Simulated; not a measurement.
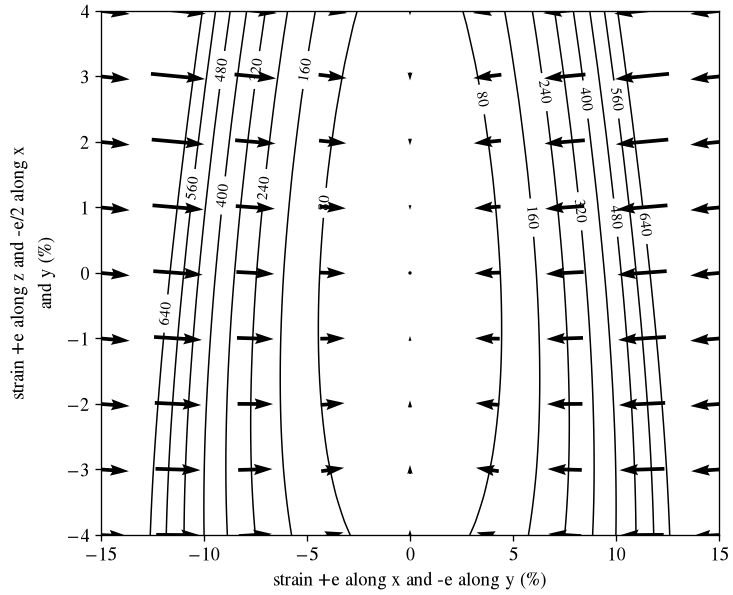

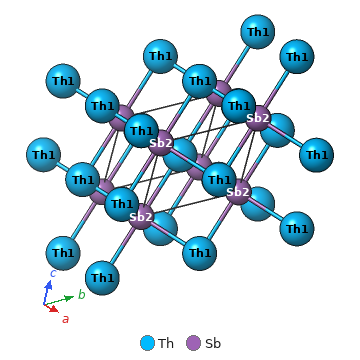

Energy landscape of ThSb (Fm-3m, No. 225; 2 atoms in the cell). The energy is mapped over two homogeneous strains (x, y and z along the cube axes). First axis: strain +e along x and -e along y. Second axis: strain +e along z and -e/2 along x and y. Nothing is relaxed (symmetry fixes all fractional coordinates). Grid: 9 × 9 points; 45 points were computed and 36 follow by symmetry. Points are written as (first, second). Energies are in meV/atom, from the lowest grid point. Level of theory: DFT PBEsol, scalar-relativistic, plane waves, PAW. Settings: cutoff 420 eV, k-mesh 12×12×12, gaussian smearing 0.15 eV, no spin polarisation.

Drawn: contour lines labelled in meV/atom (none above 640), arrows along the force (downhill), their lengths compressed. Between grid points the surface is interpolated. The second picture is the structure at the lowest point

> Describe this landscape.

The lowest grid point is at (0.00 %, 0 %). No other kind of well shows on this grid. The highest grid point, (−15.00 %, 4 %), lies 1501 meV/atom above the lowest.

The values on the grid:

| second ↓, first → | −15.00 | −11.25 | −7.50 | −3.75 | 0.00 | 3.75 | 7.50 | 11.25 | 15.00 |
| --- | --- | --- | --- | --- | --- | --- | --- | --- | --- |
| 4 | 1501 | 806 | 361 | 121 | 45 | 121 | 361 | 806 | 1501 |
| 3 | 1401 | 742 | 323 | 97 | 26 | 97 | 323 | 742 | 1401 |
| 2 | 1309 | 685 | 290 | 78 | 12 | 78 | 290 | 685 | 1309 |
| 1 | 1225 | 635 | 264 | 65 | 3 | 65 | 264 | 635 | 1225 |
| 0 | 1150 | 592 | 244 | 58 | 0 | 58 | 244 | 592 | 1150 |
| −1 | 1083 | 558 | 232 | 57 | 3 | 57 | 232 | 558 | 1083 |
| −2 | 1026 | 532 | 226 | 63 | 13 | 63 | 226 | 532 | 1026 |
| −3 | 979 | 514 | 229 | 77 | 30 | 77 | 229 | 514 | 979 |
| −4 | 943 | 506 | 240 | 98 | 54 | 98 | 240 | 506 | 943 |

The input of one point:

```yaml
crystal:
  lattice:
    - [0.0, 3.1471025836, 3.1471025836]
    - [3.1471025836, 0.0, 3.1471025836]
    - [3.1471025836, 3.1471025836, 0.0]
  atoms:
    - { symbol: Th, position: [0.5, 0.5, 0.5] }
    - { symbol: Sb, position: [0.0, 0.0, 0.0] }
basis:
  ecutwfc: 420
kpoints:
  mp_grid: { grid: [12, 12, 12] }
hamiltonian:
  xc: pbesol
scf:
  occupations: { method: gaussian, width: 0.15 }
output:
  forces: true
  stress: true
  eigenvalues: true
```

Time for the 45 points that were run: 6 min on 2 threads of Arm Neoverse V1, with other jobs on the host.
